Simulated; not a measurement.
## Geometry relaxation of Mg3O

Mg3O (4 atoms in the cell), computed with DFT, PBE, plane waves, PAW.

The structure was made by swapping elements on the sites of another compound; it need not be a known phase. The run did not end well.

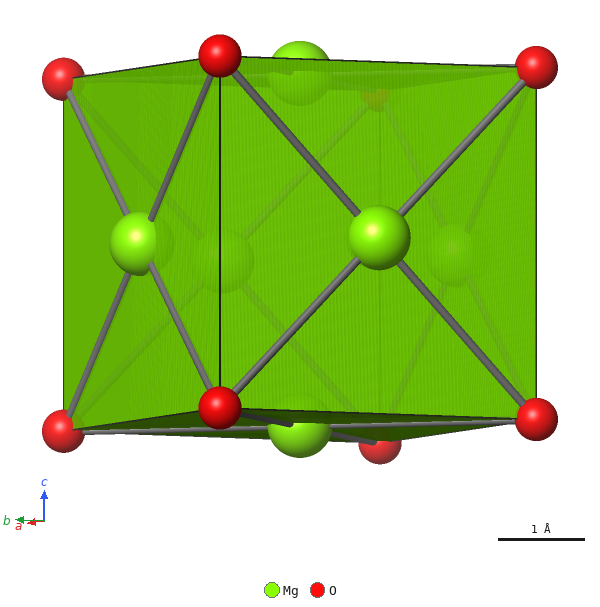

Fig. 1: The input geometry (polyhedral view of the cell of the calculation, seen at an oblique angle; polyhedra are completed across the faces of the cell).

Input
```yaml
crystal:
  lattice:
    - [4.1129870965, 0.0, 0.0]
    - [0.0, 4.1129870965, 0.0]
    - [0.0, 0.0, 4.1129870965]
  atoms:
    - { symbol: Mg, position: [0.0, 0.5, 0.5] }
    - { symbol: Mg, position: [0.5, 0.0, 0.5] }
    - { symbol: Mg, position: [0.5, 0.5, 0.0] }
    - { symbol: O, position: [0.0, 0.0, 0.0] }
  symmetry: { detect: false }
basis:
  ecutwfc: 420
kpoints:
  mp_grid: { grid: [12, 12, 12] }
hamiltonian:
  xc: pbe
scf:
  occupations: { method: gaussian, width: 0.1 }
output:
  forces: true
  eigenvalues: true
  stress: true
relax:
  adjacent_minimum: "off"
  f_tol: 0.005
  max_steps: 80
  cell: { stress_tol: 0.05 }
  max_displacement: 0.3
```

Launch command:
```bash
dft run input.yaml --threads 1 --pin off --max-ram 2560MiB --backend cpu --events-out ev --progress --plain --runs-dir out
```

Log
```
the start keeps a symmetry that the run doesn't impose, so 4 atoms are moved at random by 1.00e-2 Å, to let the relaxation leave a saddle point. relax.escape_saddle: false keeps them in place
Engine: dft, x86_64-unknown-linux-gnu
Pseudopotentials: kind: paw
Pseudopotential: Mg, paw, valence charge 10, recommended cutoff 420 eV (normal), Mg.paw
Pseudopotential: O, paw, valence charge 6, recommended cutoff 420 eV (normal), O.paw
Functional definition: PBE
  parameter kappa = 0.804
  parameter beta = 0.06672455060314922
  exchange = pbe_x(kappa = kappa, mu = beta*pi^2/3)
  correlation = pbe_c(beta = beta)
Crystal: 4 atoms, lattice volume = 69.578 Å³
Basis set: ecut = 420 eV, 1357 PW (Γ), exchange–correlation on 60×60×60 points (8 copies of the dense FFT grid, shifted against one another)
Bands: 22, of which v1, the nominal top of the filled ones, is band 18 counted from 1 (17 counted from 0)
Symmetry: 1 space group operations
k-points: 868 of 1728 (time reversal used)
Non-local potential: Mg, projectors of the file, l = 0: 3, l = 1: 2, l = 2: 1
Non-local potential: O, projectors of the file, l = 0: 2, l = 1: 2, l = 2: 1
PAW form: soft (Blöchl's): semilocal exchange-correlation on the pseudo side does not see the compensation charge
PAW one-centre angular grid: Mg, 110 points (default); XC on 64 Gauss nodes
PAW one-centre angular grid: O, 110 points (default); XC on 64 Gauss nodes
Initial density: superposition of atomic densities (neutral atoms: chi_scale 0, normalization atom), corrected by the library's trained network
Initial wavefunctions: pseudopotential atomic-orbital guess
Functional: x = pbe(κ = 0.804, μ = 0.2195149727645171), c = pbe(β = 0.06672455060314922)
SCF iter   1: F=—  HF=-6336.807194 eV  |F-HF|=—  |Δ(HF+E_count)|=         —  Δρ=3.20e-3  dr2=9.14e-3  ethr=1.77e-3  ⟨swp⟩=5.4  Hψ=84593  notcnv=0
preconditioner: auto → Kerker (q_TF=auto, 2.445 Å⁻¹)  [metal: Δε(μ)=0.036 eV  Ē_g=5.612 eV  σ=0.100 eV  W_gap=0.20  n_scr=18 (ndim 8)  ℏωp=14.1 eV  f_vac=0.000  D(μ)=0.99/eV (n_scr^D=6)]
SCF iter   2: F=—  HF=-6336.805113 eV  |F-HF|=—  |Δ(HF+E_count)|=   2.08e-3  Δρ=2.67e-3  dr2=6.60e-3  ethr=2.54e-5  ⟨swp⟩=1.7  Hψ=28364  notcnv=0
SCF iter   3: F=—  HF=-6336.804218 eV  |F-HF|=—  |Δ(HF+E_count)|=   8.95e-4  Δρ=1.54e-3  dr2=2.00e-3  ethr=1.83e-5  ⟨swp⟩=2.0  Hψ=24219  notcnv=0  defer=4
SCF iter   4: F=—  HF=-6336.804161 eV  |F-HF|=—  |Δ(HF+E_count)|=   5.68e-5  Δρ=1.51e-3  dr2=1.84e-3  ethr=5.55e-6  ⟨swp⟩=1.0  Hψ=19056  notcnv=0  defer=4
SCF iter   5: F=—  HF=-6336.803885 eV  |F-HF|=—  |Δ(HF+E_count)|=   2.76e-4  Δρ=1.07e-4  dr2=1.31e-5  ethr=5.12e-6  ⟨swp⟩=2.0  Hψ=21519  notcnv=0  defer=4
SCF iter   6: F=—  HF=-6336.803770 eV  |F-HF|=—  |Δ(HF+E_count)|=   1.15e-4  Δρ=7.55e-5  dr2=5.31e-6  ethr=3.64e-8  ⟨swp⟩=2.0  Hψ=23643  notcnv=0  defer=4
SCF iter   7: F=—  HF=-6336.803770 eV  |F-HF|=—  |Δ(HF+E_count)|=   5.66e-7  Δρ=1.91e-5  dr2=3.89e-7  ethr=1.47e-8  ⟨swp⟩=1.7  Hψ=20006  notcnv=0  defer=4
SCF iter   8: F=—  HF=-6336.803770 eV  |F-HF|=—  |Δ(HF+E_count)|=   3.56e-8  Δρ=1.01e-5  dr2=1.08e-7  ethr=2.78e-10  ⟨swp⟩=4.2  Hψ=59541  notcnv=0
SCF iter   9: F=-6336.803770 eV  HF=-6336.803770 eV  |F-HF|=2.05e-8  |Δ(HF+E_count)|=   1.31e-8  Δρ=4.60e-6  dr2=2.23e-8  ethr=2.78e-10  ⟨swp⟩=3.7  Hψ=44276  notcnv=0
SCF 1 converged in 9 iterations: F = -6336.803770 eV  dr2 = 2.23e-8
  greatest PAW one-centre occupation: 1.000 electrons in one spin orbital (limit 2), on the Mg atom at site 1 (counted from 0), in its partial waves of l = 0
relax step   1: F+E_penalty+E_count = -6336.80376950 eV  Δ(F+E_penalty+E_count) = +0.000e0 eV  max|allowed force component| = 6.598e-2 eV/Å  Δτ_max = 0.0000 Å  P = +0.299 GPa  Ω = 69.578 Å³  (9 SCF iters, dr2 threshold 1.00e-7 eV, accepted)
Crystal: 4 atoms, lattice volume = 70.140 Å³
Initial density: handed on by an earlier stage of this run
Initial wavefunctions: those handed on with the density
iter 1 solved again at ethr=1.83e-5 eV; its pass at ethr=3.10e-3 eV (dr2=6.58e-3 eV) is discarded
SCF iter   1: F=—  HF=-6336.807398 eV  |F-HF|=—  |Δ(HF+E_count)|=         —  Δρ=3.07e-3  dr2=6.33e-3  ethr=1.83e-5  ⟨swp⟩=1.7  Hψ=85671  notcnv=0
preconditioner: auto → Kerker (q_TF=auto, 2.441 Å⁻¹)  [metal: Δε(μ)=0.047 eV  Ē_g=5.601 eV  σ=0.100 eV  W_gap=0.25  n_scr=18 (ndim 8)  ℏωp=14.0 eV  f_vac=0.000  D(μ)=0.96/eV (n_scr^D=6)]
SCF iter   2: F=—  HF=-6336.806058 eV  |F-HF|=—  |Δ(HF+E_count)|=   1.34e-3  Δρ=1.50e-3  dr2=1.95e-3  ethr=1.76e-5  ⟨swp⟩=1.1  Hψ=19158  notcnv=0
SCF iter   3: F=—  HF=-6336.805509 eV  |F-HF|=—  |Δ(HF+E_count)|=   5.50e-4  Δρ=2.34e-4  dr2=7.56e-5  ethr=5.40e-6  ⟨swp⟩=2.0  Hψ=23375  notcnv=0
```

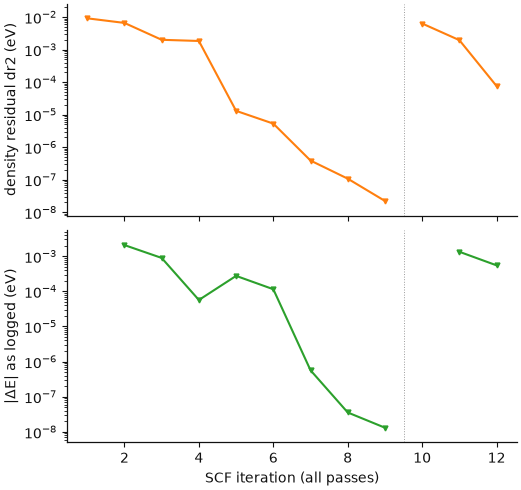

Fig. 2: Convergence of the self-consistent field: density residual dr2 and size of the energy change against the SCF iteration. Dotted lines part the SCF passes that the log prints in full.

```
Step cancelled. What follows is not a result of the run: it is the report of the last solve that finished, which converged after 9 SCF iterations.
Free energy (F): -6336.803770 eV
Harris-Foulkes:  -6336.803770 eV  (|F-HF|=2.05e-8)
Internal energy: -6336.798948 eV  (E = F + TS)
E sigma→0 (E₀):  -6336.801359 eV
Entropy (-TS):   -0.004822 eV (-1.205 meV/atom)
Fermi energy:    6.658341 eV
--- Per-component energies (eV) ---
  E_band       = -1062.568641
  E_kinetic    = 395.650617
  E_local      = -4983.621118  (includes V_loc(G=0)·N_el)
  E_nonlocal   = 335.819362
  E_hartree    = 1756.277475
  E_xc         = -159.161694
  E_vxc        = -204.231427  (∫ρ·V_xc dr)
  E_paw        = -1034.065984  (= ΣΔE_a)
  E_vpaw       = -118.742086  (= ΣTr[D̂ρ^β])
  E_aug_tail   = 0.002240  (compensation charges beyond the density's cutoff)
  E_ewald      = -2647.699845
  E_smearing   = -0.004822  (= −TS)
  E_closure    = -0.000000  (closes the sum)
  Σ components = -6336.803770   (vs F -6336.803770, Δ=0.00e0)
--- Forces (eV/Å), atoms counted from 1 ---
  atom   1  Mg    -0.01484231     0.02862395     0.00105399
  atom   2  Mg     0.00109530    -0.06597977    -0.00388583
  atom   3  Mg     0.00592374     0.01455764    -0.01761911
  atom   4  O      0.00782360     0.02279938     0.02045157
  max |Σ_I F_I| component: 1.21e-6 eV/Å
--- Stress (GPa, compression-positive) ---
        0.303964       0.001570      -0.001037
        0.001570       0.298081      -0.003052
       -0.001037      -0.003052       0.294791
  P = ⅓ Tr σ = 0.2989 GPa (2.989 kbar)
--- Band table (eV; the first three rows and the last of 868) ---
  k-point 0: bands = ["-69.7680", "-69.7573", "-69.7573", "-36.5473", "-36.5472", "-36.5472", "-36.5169", "-36.5169", "-36.5169", "-36.4860", "-36.4860", "-36.4860", "-10.6537", "0.4594", "3.4506", "3.4508", "3.4509", "8.8532", "8.8543", "9.0416", "9.0420", "9.0429"]
  k-point 1: bands = ["-69.7679", "-69.7575", "-69.7573", "-36.5467", "-36.5467", "-36.5463", "-36.5171", "-36.5171", "-36.5169", "-36.4870", "-36.4864", "-36.4864", "-10.6497", "0.4678", "3.4269", "3.4652", "3.4652", "8.1422", "8.9100", "9.0336", "9.0343", "9.5020"]
  k-point 2: bands = ["-69.7674", "-69.7579", "-69.7573", "-36.5450", "-36.5450", "-36.5437", "-36.5176", "-36.5175", "-36.5170", "-36.4899", "-36.4876", "-36.4875", "-10.6390", "0.4876", "3.3830", "3.5052", "3.5053", "7.2761", "9.0078", "9.0089", "9.0771", "9.9481"]
  k-point 867: bands = ["-69.7609", "-69.7608", "-69.7608", "-36.5592", "-36.5466", "-36.5466", "-36.5465", "-36.4973", "-36.4973", "-36.4972", "-36.4826", "-36.4825", "-10.5139", "2.6887", "2.6889", "2.6890", "4.3173", "5.9432", "5.9433", "5.9435", "9.4991", "9.4991"]
End of that report.
Error: SIGTERM received: cancelled by the caller after 3 completed SCF iterations
```

What the run reported

```tsv
quantity	value
outcome	stopped at the time limit
space group (tolerance 0.01 Å)	Pm-3m (221)
hardware	1 thread of Intel Xeon @ 2.50GHz (Skylake/Cascade Lake), 192 GiB of memory available, shared host
wall time	3.5 min
peak memory	1.4 GiB
```

Diagnosis

Settings noted for this run: crystal.symmetry set to {"detect": false}; relax.f_tol set to 0.005 (from 0.01); relax.max_displacement set to 0.3. The run was cut off by its time limit, so the output is incomplete.
